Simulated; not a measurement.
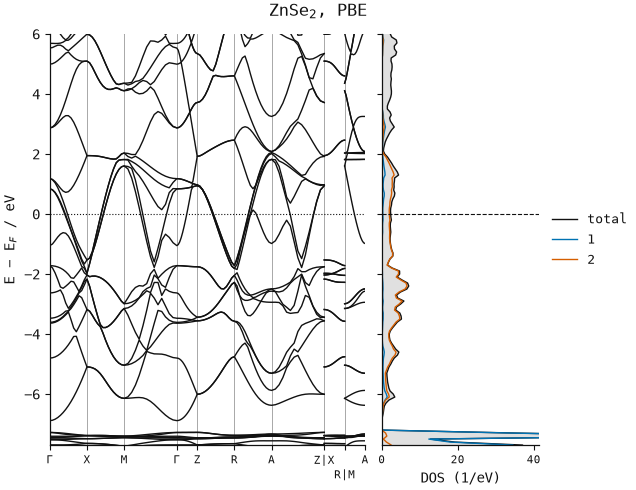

Band structure and density of states. Energies are counted from the Fermi level. The partial curves are projected on Löwdin-orthogonalised atomic shells; they sum to less than the total at higher energies, where shells without a projector contribute.

Calculation on ZnSe2, space group P4_2/nnm (No. 134), 6 atoms in the cell.

Computed with an electronic-structure code: DFT PBE, scalar-relativistic, plane waves, PAW, no spin polarisation, 10×10×6 k mesh, 420 eV cutoff, Gaussian smearing of 0.1 eV.

> Assign each number in the legend. The candidates: Se, Zn.

1 is Zn; 2 is Se.

> Metal, semiconductor or insulator?

A metal: 4 bands cross the Fermi level along this path.

The structure is an invented one, so it need not be a known or stable phase.

Timing: the PBE single point behind this (6 atoms in its input) took 5.3 min of wall time on one thread of Arm Neoverse N1, with a peak memory of 0.96 GiB. The host was shared with other jobs. The program was a development build.
